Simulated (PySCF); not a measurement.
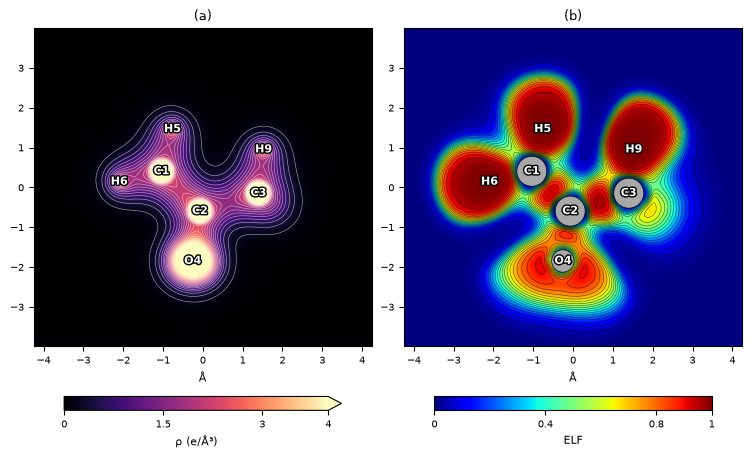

*C₃H₅O (SMILES C=C(C)[O-]) (charge −1). (a) total electron density; (b) ELF on the plane of atoms H5, C1 and H6. Grey discs cover the atomic cores in the ELF map.*

Geometry: PBE0-D3(BJ)/ma-def2-SVP.

Theory: DFT single point, gas phase, functional wB97X in PySCF 2.14.0, density-fitted response routines.

The calculation's input:

```
{"job": {"kind": "sp", "xc": "wB97X", "basis": "ma-def2-TZVP", "d3": "d3bj", "grid": 2}, "charge": -1, "multiplicity": 1}
C     -1.186295     0.386290    -0.053592
C     -0.090634    -0.099051     0.649255
C      1.263122    -0.091267    -0.079484
O     -0.068465    -0.553251     1.830042
H     -1.090888     0.756772    -1.078746
H     -2.175098     0.405071     0.417089
H      1.985135     0.504761     0.505285
H      1.659385    -1.120873    -0.119649
H      1.212445     0.312589    -1.104624
```

Run with:

```sh
OMP_NUM_THREADS=1 python redox_run.py task.json out
```

What do the fields say about this system?

- Atoms in the plane: C, O and H.
- C–O (1.27 Å): ρ is about 2.9 e/Å³ halfway; the ELF peaks at about 0.85 between the atoms; a polar covalent bond.
- C–C (1.39 Å): the density is about 2.1 e/Å³ at the midpoint; the ELF peaks at about 0.95 between the atoms, as expected for localised, covalent bonding.
- C–H (1.09 Å): ρ at the midpoint is about 1.9 e/Å³; the ELF climbs to about 1 towards the hydrogen, as it does in any bond to H; a covalent bond by its length.
- C–C (1.54 Å): ρ is about 1.7 e/Å³ halfway; the ELF peaks at about 0.95 between the atoms; a shared electron pair.
- The ELF also peaks beside O4, away from the bonds: lone-pair regions.

The PySCF run behind this (9 atoms in its input) needed 7.8 s (wall time) on one thread of Arm Neoverse V1, with a peak memory of 0.59 GiB. The host was shared with other jobs, which can slow a run.
